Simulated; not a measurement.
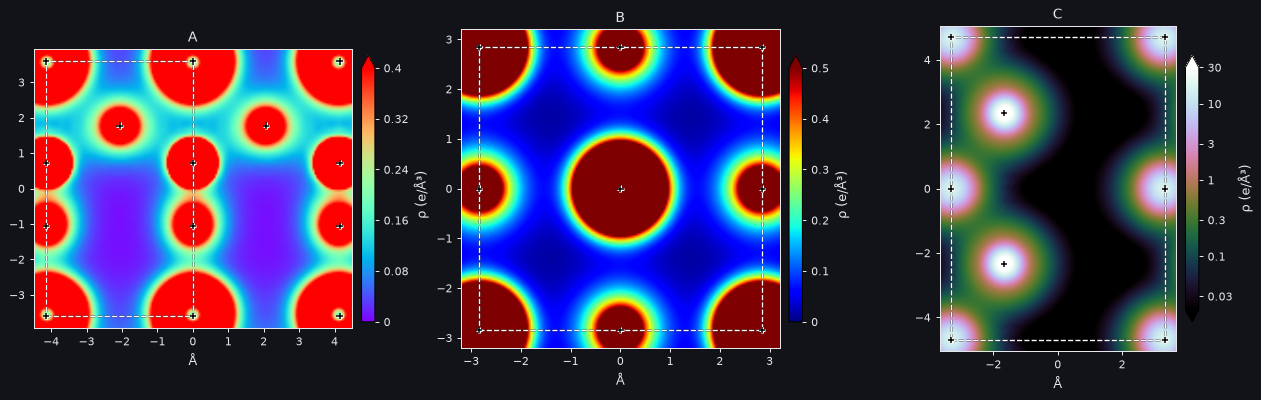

The valence charge density (pseudo) of 3 systems, each on a plane through atoms (crosses mark nuclei in the plane).

Theory: DFT PBE, scalar-relativistic, plane waves, PAW.

System 1: SnSe, the (110) plane of the conventional cell. Space group F-43m; a structure generated by program, which may or may not match a known phase; changed on purpose from its base cell (volume × 0.94); computed pressure about 2 GPa in this cell.

```
Sn Se
1.0
     6.64324    0.00000    0.00000
     0.00000    0.00000   -6.64324
     0.00000    6.64324    0.00000
Sn Se
4 4
Direct
  0.50000 0.50000 0.00000
  0.00000 0.50000 0.50000
  0.00000 0.00000 0.00000
  0.50000 0.00000 0.50000
  0.25000 0.75000 0.25000
  0.75000 0.75000 0.75000
  0.75000 0.25000 0.25000
  0.25000 0.25000 0.75000
```

System 2: BaMgH₄, the (100) plane of the conventional cell. Space group P6mm; a structure generated by program, which may or may not match a known phase.

```cif
data_structure
_symmetry_space_group_name_H-M 'P 1'
_symmetry_Int_Tables_number 1
_cell_length_a 4.1412
_cell_length_b 4.1412
_cell_length_c 7.1752
_cell_angle_alpha 90.000
_cell_angle_beta 90.000
_cell_angle_gamma 120.000
_cell_volume 106.56
loop_
_atom_site_label
_atom_site_type_symbol
_atom_site_fract_x
_atom_site_fract_y
_atom_site_fract_z
_atom_site_occupancy
Ba1 Ba 0.00000 0.00000 0.96731 1
Mg1 Mg 0.00000 0.00000 0.56916 1
H1 H 0.50000 0.00000 0.71519 1
H2 H 0.00000 0.50000 0.71519 1
H3 H 0.50000 0.50000 0.71519 1
H4 H 0.00000 0.00000 0.31961 1
```

System 3: KH, the (001) plane of the conventional cell. Space group Fm-3m; a structure generated by program, which may or may not match a known phase.

```cif
data_structure
_symmetry_space_group_name_H-M 'P 1'
_symmetry_Int_Tables_number 1
_cell_length_a 5.6974
_cell_length_b 5.6974
_cell_length_c 5.6960
_cell_angle_alpha 90.000
_cell_angle_beta 90.000
_cell_angle_gamma 90.000
_cell_volume 184.89
loop_
_atom_site_label
_atom_site_type_symbol
_atom_site_fract_x
_atom_site_fract_y
_atom_site_fract_z
_atom_site_occupancy
K1 K 0.00000 0.00000 0.00000 1
K2 K 0.00000 0.50000 0.50000 1
K3 K 0.50000 0.50000 0.00000 1
K4 K 0.50000 0.00000 0.50000 1
H1 H 0.00000 0.50000 0.00000 1
H2 H 0.00000 0.00000 0.50000 1
H3 H 0.50000 0.00000 0.00000 1
H4 H 0.50000 0.50000 0.50000 1
```

Q: Match each panel to its system.

A: Panel A is system 2, BaMgH₄: the plane holds Ba, Mg and H. Mg–H (1.79 Å): the density is about 0.3 e/Å³ at the midpoint. Panel B is system 3, KH: the plane holds K and H. K–H (2.85 Å): ρ at the midpoint is about 0.08 e/Å³. Panel C is system 1, SnSe: the plane holds Sn and Se. Sn–Se (2.88 Å): ρ at the midpoint is about 0.28 e/Å³.

Wall-clock times: PBE single point (2 runs, 2 atoms), 5.6 to 6 s each; PBE cell relaxation (6 atoms), 55 s. They ran on one thread of AMD EPYC 7R13 (Zen 3) or Intel Xeon 6975P-C (Granite Rapids). Launch command of the longest: `dft run input.yaml --threads 1 --pin off --max-ram 2048MiB --backend cpu --events-out ev --progress --plain --runs-dir out`. This isn't a like-for-like benchmark. The hosts were shared with other jobs. The program was a development build.
